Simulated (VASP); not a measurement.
GeSe (2 atoms in the cell), run with VASP.

INCAR
```
ENCUT = 520.000000
SIGMA = 0.020000
EDIFF = 1.00e-07
GGA = PE
PREC = Accurate
IBRION = -1
ISIF = 2
ISMEAR = -1
NBANDS = 17
NSW = 0
LASPH = .TRUE.
LCHARG = .FALSE.
LWAVE = .FALSE.
LREAL = .FALSE.
NELM = 68
```

KPOINTS
```
KPOINTS created by Atomic Simulation Environment
0
Gamma
1 1 1
0 0 0
```

POSCAR
```
Ge Se
 1.0000000000000000
     0.0000000000000000    2.8108905653999998    2.9233261879999999
     2.8108905653999998    0.0000000000000000    2.9233261879999999
     2.8108905653999998    2.8108905653999998    0.0000000000000000
 Ge  Se
   1   1
Cartesian
  0.0000000000000000  0.0000000000000000  0.0000000000000000
  2.8108905653999994  2.8108905653999994  2.9233261879999994
```

> How does the iteration go?

The run converged; it took 15 steps. The energy change comes down, with one marked jump up, by a factor of about 200, at step 6. The jump at step 6 comes where the charge density, held fixed for the first 5 steps, starts to be updated. The input holds a fault (one k point for a small cell). The SCF closed all the same, which doesn't make the results meaningful for the real system.

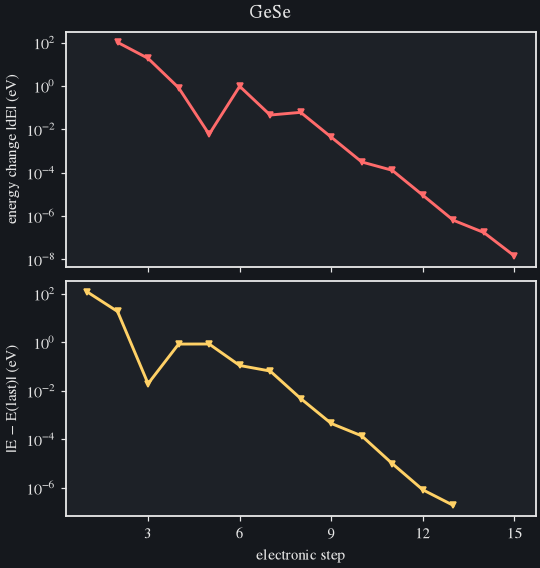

Electronic steps of a calculation: energy change |dE|, distance of the free energy from its last value. Energy differences below 3 × 10⁻⁸ eV aren't drawn.

Time and hardware: the VASP run behind this (2 atoms in its input) took 4.9 s of wall time on one MPI rank of Intel Xeon Platinum 8488C. Command: `mpirun -np 1 vasp_std`. The host was shared with other jobs.
